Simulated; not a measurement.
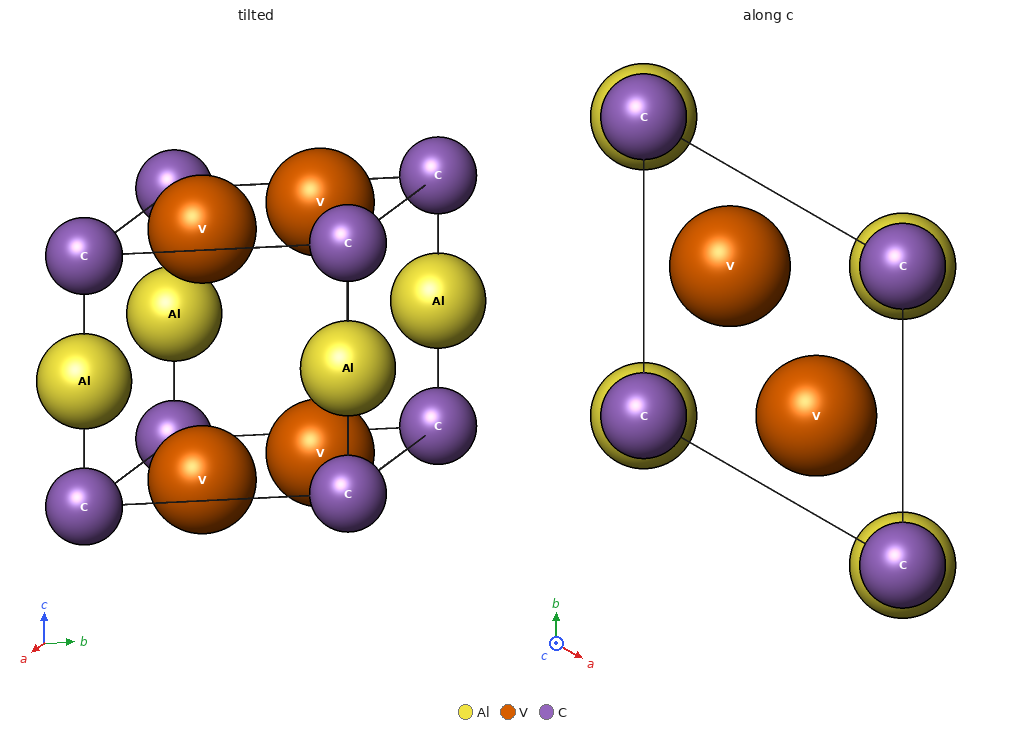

We look at a spheres-only model of the crystal slightly off an axis and along the c axis. The parallelepiped is the simulation cell.

The program read this input:
```yaml
crystal:
  lattice:
    - [3.9639745147, 0.0, 0.0]
    - [-1.9819872574, 3.4329026297, 0.0]
    - [0.0, 0.0, 3.8440091344]
  atoms:
    - { symbol: Al, position: [0.0, 0.0, 0.5] }
    - { symbol: V, position: [0.3333333333, 0.6666666667, 0.0] }
    - { symbol: V, position: [0.6666666667, 0.3333333333, 0.0] }
    - { symbol: C, position: [0.0, 0.0, 0.0] }
basis:
  ecutwfc: 420
kpoints:
  mp_grid: { grid: [12, 12, 12] }
  band_path:
    path:
      - [[0.0, 0.0, 0.0], [0.5, 0.0, 0.0], [0.33333333, 0.33333333, 0.0], [0.0, 0.0, 0.0], [0.0, 0.0, 0.5], [0.5, 0.0, 0.5], [0.33333333, 0.33333333, 0.5], [0.0, 0.0, 0.5]]
      - [[0.5, 0.0, 0.5], [0.5, 0.0, 0.0]]
      - [[0.33333333, 0.33333333, 0.5], [0.33333333, 0.33333333, 0.0]]
    npoints: 14
hamiltonian:
  xc: pbe
scf:
  occupations: { method: gaussian, width: 0.1 }
  n_extra_bands: 10
output:
  forces: true
  stress: true
  eigenvalues: true
  populations: true
  dos: { projected: true, de: 0.02, nscf_kmesh: { grid: [15, 15, 15] } }
  bader: true
  write_density: true
  write_potential: true
  elf: true
  volumetric_format: npy
```
Run as:
```sh
dft run input.yaml --threads 1 --pin off --max-ram 2560MiB --backend cpu --events-out ev --progress --plain --runs-dir out
```

Computed with DFT PBE, scalar-relativistic, plane waves, PAW. Settings: 420 eV cutoff, k-points on a 12×12×12 grid, Gaussian smearing of 0.1 eV, no spin polarisation.

Is it conducting or gapped at this level?

No gap: in this calculation bands cross the Fermi level.

What is the computed pressure?

The computed pressure is 0.0 GPa, close to zero.

Its origin is a random cell made by a generator, so it need not be a real form of the compound. Earlier steps of the study may have refined or changed the cell and positions. It was run through an electronic-structure code as a DFT input.

Time and hardware: the PBE single point behind this (4 atoms in its input) needed 70 s on one thread of AMD EPYC 7R43 (Zen 3), with a peak memory of 0.51 GiB. The host was shared, so the time is rough. The program was a development build.
